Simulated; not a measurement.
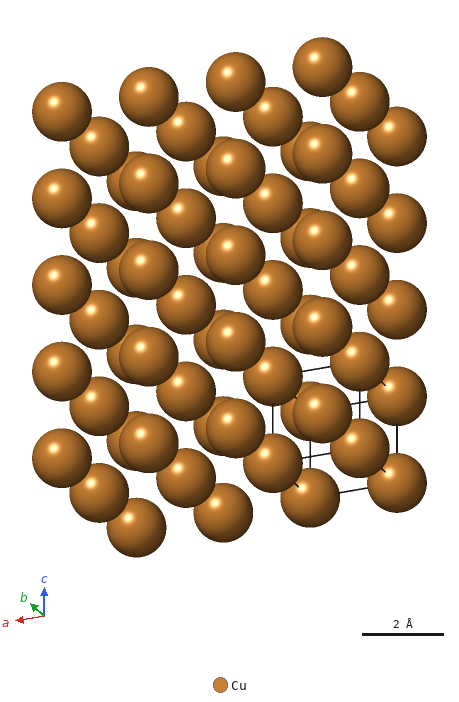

**Figure 1.** The structure (spheres-only view of the cell of the calculation, repeated 3 × 2 × 4, seen at an oblique angle). An atom can appear more than once, as a periodic image.

**Band-structure calculation of Cu**

- system: Cu (Pm-3m, 1 atom in the cell)
- method: DFT, PBEsol, PAW with the program's default frozen-core files, scalar-relativistic, no spin polarisation

It belongs to a series of runs on one base structure; here: volume scaled by 1, PAW files.

Input file
```yaml
crystal:
  lattice:
    - [2.359619669, 0.0, 0.0]
    - [0.0, 2.359619669, 0.0]
    - [0.0, 0.0, 2.359619669]
  atoms:
    - { symbol: Cu, position: [0.0, 0.0, 0.0] }
kpoints:
  mp_grid: { grid: [18, 18, 18] }
  band_path:
    path:
      - [0.0, 0.0, 0.0]
      - [0.0, 0.5, 0.0]
      - [0.5, 0.5, 0.0]
      - [0.0, 0.0, 0.0]
      - [0.5, 0.5, 0.5]
      - [0.0, 0.5, 0.0]
      - [0.5, 0.5, 0.5]
      - [0.5, 0.5, 0.0]
    npoints: 8
scf:
  occupations: { method: fermi_dirac, width: 0.08 }
hamiltonian:
  xc: pbesol
  pseudopotentials: { kind: paw }
output:
  forces: true
  stress: true
  eigenvalues: true
  populations: true
  dos: { projected: true, de: 0.2, e_range: [-14, 8] }
  write_density: true
  write_potential: true
  elf: true
  volumetric_format: npy
```

Command:
```bash
dft run input.yaml --threads 1 --pin off --max-ram 2048MiB --backend cpu --events-out ev --progress --plain --runs-dir out
```

Log
```
Engine: dft, aarch64-unknown-linux-gnu
Pseudopotentials: kind: paw
Pseudopotential: Cu, paw, valence charge 19, recommended cutoff 420 eV (normal), Cu.paw
Functional definition: PBEsol
  exchange = pbesol_x
  correlation = pbesol_c
Crystal: 1 atoms, lattice volume = 13.138 Å³
Basis set: ecut = 420 eV, 251 PW (Γ), exchange–correlation on 32×32×32 points (8 copies of the dense FFT grid, shifted against one another)
Bands: 14, of which v1, the nominal top of the filled ones, is band 10 counted from 1 (9 counted from 0)
Symmetry: 48 space group operations
Space group: Pm-3m (ITA 221), of the structure as read, at distance tolerance 2.4e-5 Å
k-points: 220 of 5832
Non-local potential: Cu, projectors of the file, l = 0: 3, l = 1: 2, l = 2: 3, l = 3: 1
PAW form: soft (Blöchl's): semilocal exchange-correlation on the pseudo side does not see the compensation charge
PAW frozen core: Cu, regenerated for the run's functional, and the local potential with it (the file was generated under x = pbe(κ = 0.804, μ = 0.2195149727645171), c = pbe(β = 0.06672455060314922))
PAW one-centre angular grid: Cu, 590 points (default); XC on 64 Gauss nodes
Initial density: superposition of atomic densities (neutral atoms: chi_scale 0, normalization atom), corrected by the library's trained network
Initial wavefunctions: pseudopotential atomic-orbital guess
Functional: x = pbesol(κ = 0.804, μ = 0.12345679012345678), c = pbesol(β = 0.046)
SCF iter   1: F=—  HF=-6588.248611 eV  |F-HF|=—  |Δ(HF+E_count)|=         —  Δρ=1.68e-2  dr2=1.90e-2  ethr=1.77e-3  ⟨swp⟩=5.5  Hψ=15589  notcnv=0
preconditioner: auto → none  [metal: Δε(μ)=0.076 eV  Ē_g=16.286 eV  σ=0.080 eV  W_gap=0.23  n_scr=6 (ndim 8)  ℏωp=34.0 eV  f_vac=0.000  D(μ)=0.27/eV (n_scr^D=0)  sad-step TF]
SCF iter   2: F=—  HF=-6588.244471 eV  |F-HF|=—  |Δ(HF+E_count)|=   4.14e-3  Δρ=3.73e-3  dr2=1.06e-3  ethr=9.98e-5  ⟨swp⟩=2.8  Hψ=6647  notcnv=0  defer=59
SCF iter   3: F=—  HF=-6588.244285 eV  |F-HF|=—  |Δ(HF+E_count)|=   1.86e-4  Δρ=1.11e-3  dr2=9.21e-5  ethr=5.57e-6  ⟨swp⟩=1.1  Hψ=3050  notcnv=0  defer=59
SCF iter   4: F=—  HF=-6588.244238 eV  |F-HF|=—  |Δ(HF+E_count)|=   4.67e-5  Δρ=5.42e-5  dr2=8.81e-8  ethr=4.85e-7  ⟨swp⟩=1.9  Hψ=4059  notcnv=0  defer=59
iter 5 did not close the SCF: its close was put off for the readings that it lacked (scf_convergence_deferred on its scf_iter line)
SCF iter   5: F=-6588.244239 eV  HF=-6588.244239 eV  |F-HF|=5.74e-10  |Δ(HF+E_count)|=   1.67e-7  Δρ=6.37e-6  dr2=2.91e-9  ethr=4.64e-10  ⟨swp⟩=2.1  Hψ=4763  notcnv=0  defer=59
SCF iter   6: F=-6588.244239 eV  HF=-6588.244239 eV  |F-HF|=9.09e-12  |Δ(HF+E_count)|=  7.48e-10  Δρ=1.52e-7  dr2=2.06e-12  ethr=1.53e-11  ⟨swp⟩=6.0  Hψ=15799  notcnv=0
SCF 1 converged in 6 iterations: F = -6588.244239 eV  dr2 = 2.06e-12
  greatest PAW one-centre occupation: 1.000 electrons in one spin orbital (limit 2), on the Cu atom at site 0 (counted from 0), in its partial waves of l = 0
NSCF: frozen V_eff on 57 k-points
SCF converged after 6 iterations
Free energy (F): -6588.244239 eV
Harris-Foulkes:  -6588.244239 eV  (|F-HF|=9.09e-12)
Internal energy: -6588.238818 eV  (E = F + TS)
E sigma→0 (E₀):  -6588.241528 eV
Entropy (-TS):   -0.005421 eV (-5.421 meV/atom)
Fermi energy:    14.219204 eV
--- Per-component energies (eV) ---
  E_band       = -399.573257
  E_kinetic    = 300.549682
  E_local      = -4355.404212  (includes V_loc(G=0)·N_el)
  E_nonlocal   = 393.947904
  E_hartree    = 1914.663872
  E_xc         = -88.420619
  E_vxc        = -114.591268  (∫ρ·V_xc dr)
  E_paw        = -1628.480684  (= ΣΔE_a)
  E_vpaw       = -453.403396  (= ΣTr[D̂ρ^β])
  E_aug_tail   = 0.000179  (compensation charges beyond the density's cutoff)
  E_ewald      = -3125.301142
  E_core_change = 0.206202  (= ΣΔE_core)
  E_smearing   = -0.005421  (= −TS)
  E_closure    = -0.000000  (closes the sum)
  Σ components = -6588.244239   (vs F -6588.244239, Δ=0.00e0)
--- Forces (eV/Å), atoms counted from 1 ---
  atom   1  Cu    -0.00000000     0.00000000     0.00000000
  max |Σ_I F_I| component: 4.11e-32 eV/Å
--- Stress (GPa, compression-positive) ---
       -0.000498       0.000000       0.000000
        0.000000      -0.000498       0.000000
       -0.000000       0.000000      -0.000498
  P = ⅓ Tr σ = -0.0005 GPa (-0.005 kbar)
--- Band table (eV; the first three rows and the last of 220) ---
  k-point 0: bands = ["-97.7013", "-55.1552", "-55.1552", "-55.1552", "5.7893", "10.2300", "10.2300", "12.9847", "12.9847", "12.9847", "32.3278", "32.3278", "32.3278", "35.8582"]
  k-point 1: bands = ["-97.7008", "-55.1595", "-55.1548", "-55.1548", "5.8771", "10.2403", "10.2640", "12.9570", "12.9570", "12.9869", "31.0103", "32.4416", "32.4416", "35.8938"]
  k-point 2: bands = ["-97.6996", "-55.1719", "-55.1539", "-55.1539", "6.1374", "10.2702", "10.3645", "12.8781", "12.8781", "12.9933", "28.7505", "32.7786", "32.7786", "36.0011"]
  k-point 219: bands = ["-97.6590", "-55.2686", "-55.2686", "-55.2686", "10.5848", "10.5848", "10.5848", "13.6087", "13.6087", "24.5999", "24.5999", "24.5999", "27.7585", "30.0269"]
--- Löwdin populations: 1 site ---
  site symbol       q [e]
     0     Cu     18.8417
  spilling = 0.008331 (of n_electrons = 19.000000)
```

File dos.tsv
```
# E-E_F[eV]	g_bin_mean(E)[states/eV]	N(E)
# format = dft-dos/2
# fermi_ev = 14.219204
# fermi_mp_grid = 18 18 18
# fermi_mp_shift = 0 0 0
# tetrahedron_fermi_ev = 14.237477
# g_bin_mean(E): the states in a bin one row spacing wide, centred on E, divided by that spacing. States that the method places at a single energy (under output.dos.method: tetrahedron, those of a tetrahedron whose four corners have one energy) are counted whole in the row whose bin holds that energy (on the edge of two bins, in the lower row). The sum of g_bin_mean over a run of rows, times the row spacing, is the number of states from half a spacing under the first of them to half a spacing over the last (a plain sum, not the trapezoid rule).
-14.000000	0.000000e0	8.000000e0
-13.800000	0.000000e0	8.000000e0
-13.600000	0.000000e0	8.000000e0
-13.400000	0.000000e0	8.000000e0
-13.200000	0.000000e0	8.000000e0
-13.000000	0.000000e0	8.000000e0
-12.800000	0.000000e0	8.000000e0
-12.600000	0.000000e0	8.000000e0
-12.400000	0.000000e0	8.000000e0
-12.200000	0.000000e0	8.000000e0
-12.000000	0.000000e0	8.000000e0
-11.800000	0.000000e0	8.000000e0
-11.600000	0.000000e0	8.000000e0
-11.400000	0.000000e0	8.000000e0
-11.200000	0.000000e0	8.000000e0
-11.000000	0.000000e0	8.000000e0
-10.800000	0.000000e0	8.000000e0
-10.600000	0.000000e0	8.000000e0
-10.400000	0.000000e0	8.000000e0
-10.200000	0.000000e0	8.000000e0
-10.000000	0.000000e0	8.000000e0
-9.800000	0.000000e0	8.000000e0
-9.600000	0.000000e0	8.000000e0
-9.400000	0.000000e0	8.000000e0
-9.200000	0.000000e0	8.000000e0
-9.000000	0.000000e0	8.000000e0
-8.800000	0.000000e0	8.000000e0
-8.600000	0.000000e0	8.000000e0
-8.400000	6.924613e-3	8.000018e0
-8.200000	3.527950e-2	8.004511e0
-8.000000	5.348167e-2	8.013550e0
-7.800000	6.531006e-2	8.025332e0
-7.600000	7.842101e-2	8.039784e0
-7.400000	8.801634e-2	8.056439e0
-7.200000	9.871329e-2	8.075056e0
-7.000000	1.098702e-1	8.095995e0
-6.800000	1.193563e-1	8.118883e0
-6.600000	1.302807e-1	8.143814e0
-6.400000	1.420113e-1	8.171037e0
-6.200000	1.544564e-1	8.200652e0
-6.000000	1.679377e-1	8.232872e0
-5.800000	1.826842e-1	8.267866e0
-5.600000	2.015830e-1	8.306173e0
-5.400000	2.237229e-1	8.348662e0
-5.200000	2.501351e-1	8.395848e0
-5.000000	2.855284e-1	8.449096e0
-4.800000	3.367839e-1	8.510908e0
-4.600000	4.160431e-1	8.585047e0
-4.400000	6.606112e-1	8.682002e0
-4.200000	1.489029e0	8.883530e0
-4.000000	2.086232e0	9.253755e0
-3.800000	3.100201e0	9.753351e0
-3.600000	2.632512e0	1.032698e1
-3.400000	3.763710e0	1.104427e1
-3.200000	2.450791e0	1.162163e1
-3.000000	3.305465e0	1.214582e1
-2.800000	3.179225e0	1.292736e1
-2.600000	1.825604e0	1.336731e1
-2.400000	2.499100e0	1.369922e1
-2.200000	3.107637e0	1.433259e1
-2.000000	3.882830e0	1.503386e1
-1.800000	3.535558e0	1.577151e1
-1.600000	5.124696e0	1.671044e1
-1.400000	3.783756e0	1.755372e1
-1.200000	2.181567e0	1.821567e1
-1.000000	1.072111e0	1.846168e1
-0.800000	9.898033e-1	1.866189e1
-0.600000	4.414130e-1	1.882068e1
-0.400000	2.966623e-1	1.888178e1
-0.200000	2.826532e-1	1.893955e1
0.000000	2.725435e-1	1.899503e1
0.200000	2.626152e-1	1.904862e1
0.400000	2.520604e-1	1.909999e1
0.600000	2.439950e-1	1.914958e1
0.800000	2.363260e-1	1.919763e1
1.000000	2.264538e-1	1.924393e1
1.200000	2.181211e-1	1.928834e1
1.400000	2.109707e-1	1.933123e1
1.600000	2.033922e-1	1.937271e1
1.800000	1.949542e-1	1.941254e1
2.000000	1.872070e-1	1.945074e1
2.200000	1.865114e-1	1.948744e1
2.400000	2.522384e-1	1.953009e1
2.600000	3.055653e-1	1.958656e1
2.800000	3.370913e-1	1.965140e1
3.000000	3.399354e-1	1.971958e1
3.200000	3.406168e-1	1.978754e1
3.400000	3.449477e-1	1.985603e1
3.600000	3.502446e-1	1.992552e1
3.800000	3.572300e-1	1.999624e1
4.000000	3.653746e-1	2.006843e1
4.200000	3.923704e-1	2.014389e1
4.400000	3.945537e-1	2.022329e1
4.600000	3.893412e-1	2.030173e1
4.800000	3.878946e-1	2.037966e1
5.000000	3.712355e-1	2.045539e1
5.200000	3.628345e-1	2.052884e1
5.400000	3.539635e-1	2.060046e1
5.600000	3.463397e-1	2.067047e1
5.800000	3.458990e-1	2.073937e1
6.000000	3.354945e-1	2.080796e1
6.200000	3.254445e-1	2.087402e1
6.400000	3.153927e-1	2.093805e1
6.600000	3.064406e-1	2.100024e1
6.800000	2.973662e-1	2.106065e1
7.000000	2.889227e-1	2.111918e1
7.200000	2.876259e-1	2.117673e1
7.400000	2.744427e-1	2.123315e1
7.600000	2.633389e-1	2.128696e1
7.800000	2.534466e-1	2.133858e1
8.000000	2.437093e-1	2.138832e1
```

File populations.tsv
```
# site	symbol	l	j	q
# orbitals = lowdin
# n_electrons = 19.000000
# spilling = 0.008331
0	Cu	0_3S	-	1.995480
0	Cu	0_4S	-	1.031578
0	Cu	1_3P	-	5.998405
0	Cu	2_3D	-	9.816252
```

File rho_z.tsv
```
# z_ang	rho[e/angstrom^3]
# format = dft-planar-average/11
# lattice	2.359619669	0.000000000	0.000000000
# lattice	0.000000000	2.359619669	0.000000000
# lattice	0.000000000	0.000000000	2.359619669
# sites	1
# site	29	0.000000000	0.000000000	0.000000000
0.000000	4.778685e0
0.147476	4.007459e0
0.294952	2.463651e0
0.442429	1.251441e0
0.589905	6.170317e-1
0.737381	3.390388e-1
0.884857	2.272674e-1
1.032334	1.868510e-1
1.179810	1.749952e-1
1.327286	1.868510e-1
1.474762	2.272674e-1
1.622239	3.390388e-1
1.769715	6.170317e-1
1.917191	1.251441e0
2.064667	2.463651e0
2.212143	4.007459e0
```

File v_z.tsv
```
# z_ang	v_es[eV]	v_tot[eV]
# format = dft-planar-average/11
# xc	pbesol
# density_cutoff_ev	1680
# datasets	Cu=:simpson_from_first_knot:soft:shift=-1116002
# lattice	2.359619669	0.000000000	0.000000000
# lattice	0.000000000	2.359619669	0.000000000
# lattice	0.000000000	0.000000000	2.359619669
# sites	1
# site	29	0.000000000	0.000000000	0.000000000
0.000000	-3.246912e0	-1.769699e1
0.147476	-2.512445e0	-1.670823e1
0.294952	-3.134069e-1	-1.380978e1
0.442429	3.247979e0	-9.278149e0
0.589905	7.636643e0	-3.816739e0
0.737381	1.176937e1	1.325799e0
0.884857	1.460435e1	4.923520e0
1.032334	1.593004e1	6.598194e0
1.179810	1.627881e1	6.995426e0
1.327286	1.593004e1	6.598194e0
1.474762	1.460435e1	4.923520e0
1.622239	1.176937e1	1.325799e0
1.769715	7.636643e0	-3.816739e0
1.917191	3.247979e0	-9.278149e0
2.064667	-3.134069e-1	-1.380978e1
2.212143	-2.512445e0	-1.670823e1
```

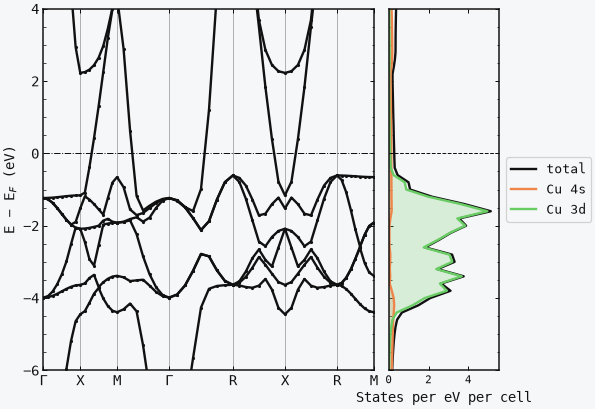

**Figure 2.** Band structure along Γ–X–M–Γ–R–X–R–M and density of states (projected on Löwdin-orthogonalised atomic shells), with energies from the Fermi level. Bands cross the Fermi level: a metal at this level of theory.

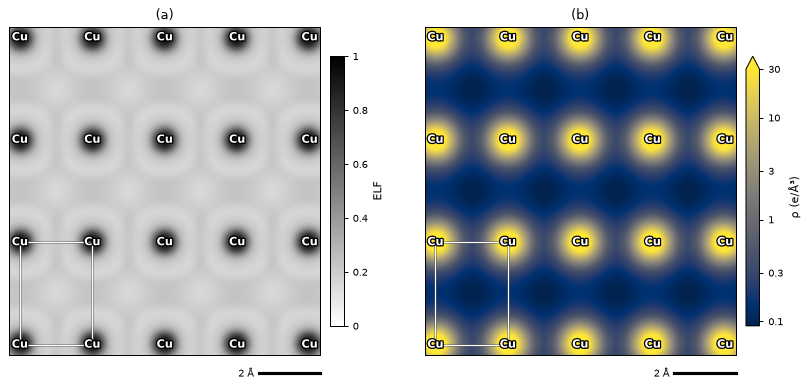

**Figure 3.** (a) electron localisation function; (b) valence charge density (pseudo) on the (011) plane of the conventional cell. The section cuts through Cu sites. Cu–Cu (2.36 Å): the density is about 0.32 e/Å³ at the midpoint; the ELF is about 0.20 at the midpoint (no localised pair between them). Away from the nuclei the density in this plane falls to 0.09 e/Å³ at its lowest. The strong features right at Cu lie inside the PAW spheres (semicore, d or f shells) and say nothing about bonding. The plotted fields are those of the smooth pseudo-waves, so they aren't physical inside the PAW spheres.

Key numbers

| quantity | value |
| --- | --- |
| outcome | converged |
| space group (tolerance 0.01 Å) | Pm-3m (221) |
| electrons treated | 19 |
| free energy | −6588.2442 eV |
| Fermi energy | 14.219 eV |
| pressure | 0.00 GPa |
| electronic character | metal |
| largest force (length of the vector) | under 0.001 eV/Å |
| hardware | 1 thread of Arm Neoverse V1, 24 GiB of memory available, shared host |
| wall time | 3.7 s |
| peak memory | 0.3 GiB |
